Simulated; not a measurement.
WO3

Input

```
crystal:
  lattice:
    - [5.3235241995, 0.0, 0.0]
    - [0.0, 5.3235241995, 0.0]
    - [0.0, 0.0, 7.9146717162]
  atoms:
    - { symbol: W, position: [0.5, 0.0, 0.2818498947] }
    - { symbol: W, position: [0.0, 0.5, 0.2181501053] }
    - { symbol: W, position: [0.0, 0.5, 0.7181501053] }
    - { symbol: W, position: [0.5, 0.0, 0.7818498947] }
    - { symbol: O, position: [0.2116640074, 0.7883359926, 0.25] }
    - { symbol: O, position: [0.7116640074, 0.7116640074, 0.25] }
    - { symbol: O, position: [0.7883359926, 0.2116640074, 0.25] }
    - { symbol: O, position: [0.2883359926, 0.2883359926, 0.25] }
    - { symbol: O, position: [0.2883359926, 0.7116640074, 0.75] }
    - { symbol: O, position: [0.7883359926, 0.7883359926, 0.75] }
    - { symbol: O, position: [0.7116640074, 0.2883359926, 0.75] }
    - { symbol: O, position: [0.2116640074, 0.2116640074, 0.75] }
    - { symbol: O, position: [0.5, 0.0, 0.0055895368] }
    - { symbol: O, position: [0.0, 0.5, 0.4944104632] }
    - { symbol: O, position: [0.0, 0.5, 0.9944104632] }
    - { symbol: O, position: [0.5, 0.0, 0.5055895368] }
kpoints:
  mp_grid: { grid: [5, 5, 3] }
scf:
  occupations: { method: fermi_dirac, width: 0.02 }
hamiltonian:
  xc: pbe
  pseudopotentials: { kind: paw, frozen_core: stored }
output:
  forces: true
  stress: true
  populations: true
  efg: { quadrupole_moments_barn: { O: -0.02558 } }
  write_density: true
  write_potential: true
  elf: true
  volumetric_format: npy
relax:
  f_tol: 0.02
  max_steps: 60
```

Launched as:

```sh
dft run input.yaml --threads 4 --pin off --max-ram 8192MiB --backend cpu --events-out ev --progress --plain --runs-dir out
```

Below, planes, directions and counts refer to the conventional cell (a = 5.32 Å, b = 5.32 Å, c = 7.91 Å, α = 90.00°, β = 90.00°, γ = 90.00°).

The fields are those of the relaxed geometry.

Space group P4/ncc.

All numbers below come from DFT, PBE, plane-wave PAW, default files, scalar-relativistic, frozen cores.

In a PAW calculation such maps are meaningful between the atoms, not at the nuclei.

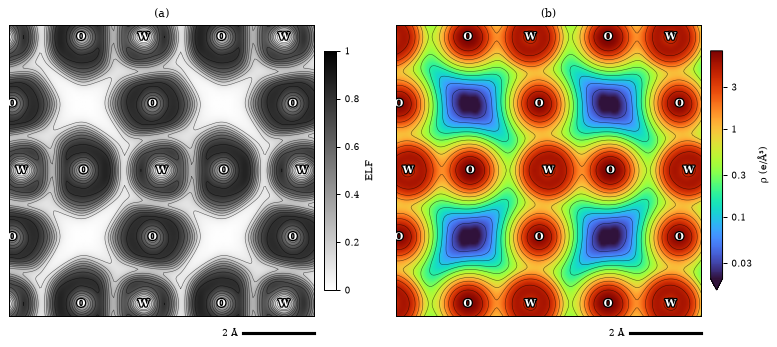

Figure 1. (a) electron localisation function; (b) valence charge density (pseudo) on the (110) plane of the conventional cell.

> Describe what can be read from this map.

- The plane passes through W and O nuclei.
- W–O (1.76 Å): ρ is about 1.7 e/Å³ halfway; the ELF peaks at about 0.75 in the valence shell of O, 0.5 Å from its nucleus, and drops to about 0.30 between the two atoms.
- W–O (1.91 Å): ρ is about 1.1 e/Å³ halfway; the ELF peaks at about 0.80 in the valence shell of O, 0.6 Å from its nucleus, and drops to about 0.25 between the two atoms.
- Between the atoms the lowest density in this plane is 0.02 e/Å³.
- The features right at W lie inside the PAW spheres, where the map follows smoothed inner orbitals and isn't to be read closely.

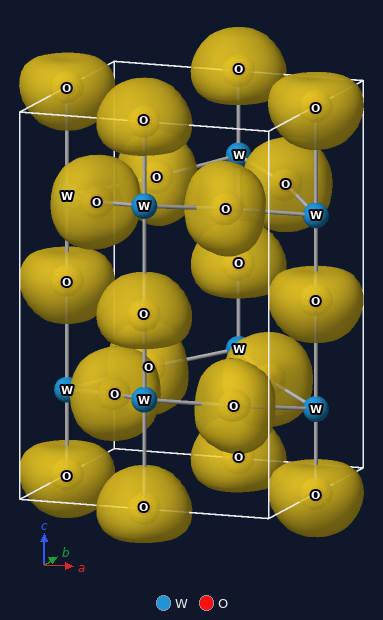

Figure 2. Isosurface of the electron localisation function at 0.65 (yellow), seen slightly off an axis. Only the valence region is drawn (cores and ρ < 0.01 e/Å³ removed). Sticks mark near contacts.

> Identify the bonds, lone pairs and shells in this picture.

The ELF exceeds this value in twelve regions wrapped around O (the valence shell of each), counted in one cell of 16 atoms. Regions shared between cells count once.

> Metal or insulator at this level of theory?

It is gapped, with a Kohn–Sham gap of 0.83 eV at the computed k-points (the band edges may lie off the mesh, which would make the gap smaller).

The run behind this (16 atoms in its input) took 6.2 s of wall time on 4 threads of AMD EPYC 9R45 (Zen 5), with a peak memory of 0.84 GiB. The host was shared, so the time is rough. The program was a development build.
